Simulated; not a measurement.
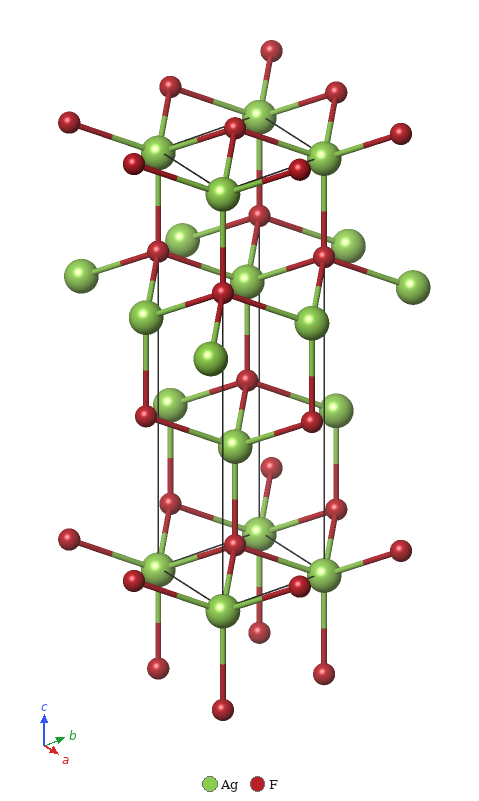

The crystal in a ball-and-stick representation, seen slightly off an axis. The conventional unit cell is outlined; an atom on or near a face, edge or corner is repeated at each equivalent position. Outside the box, the atoms bonded to those within are drawn.

AgF, space group R3m (No. 160), a = 3.782 Å, b = 3.782 Å, c = 9.790 Å, α = 90.00°, β = 90.00°, γ = 120.00°. The model was built from a structure type filled with these elements by a generator (whether the compound takes this form wasn't checked). The cell was then strained or its atoms displaced on purpose. It went into a calculation with the program.

This one geometry was computed with an electronic-structure code (DFT, plane waves, PAW) at three levels of theory: r2SCAN, PBE and HSE06. It was relaxed with r2SCAN and then strained.

**Which level gives the highest pressure at this volume, and what does that say about its equilibrium volume?**

Highest: PBE (0.1 GPa), which points to the largest equilibrium volume. Lowest, with the smallest volume: r2SCAN (-2.7 GPa). Levels within 0.5 GPa of each other can't be told apart.

**How does the band gap change with the level of theory?**

PBE: a gap of 0.29 eV, direct; r2SCAN: a gap of 0.58 eV, direct; HSE06: a gap of 2.02 eV, direct.

**Collect the results in a table.**

| level | cutoff (eV) | k-mesh of the run's cell | gap (eV) | pressure (GPa) |
| --- | --- | --- | --- | --- |
| r2SCAN | 500 | 8×8×8 | 0.58 | -2.7 |
| PBE | 420 | 8×8×8 | 0.29 | 0.1 |
| HSE06 | 420 | 6×6×6 | 2.02 | -0.4 |

Gaps are taken on the k-mesh or band path of each run.

Wall times with 2 atoms in the input: PBE single point, 1.5 s; r2SCAN single point, 3.5 s; HSE06 single point, 30 s. They ran on 4 threads (processor not recorded). The times give a sense of scale, and aren't a controlled comparison. The program was a development build.
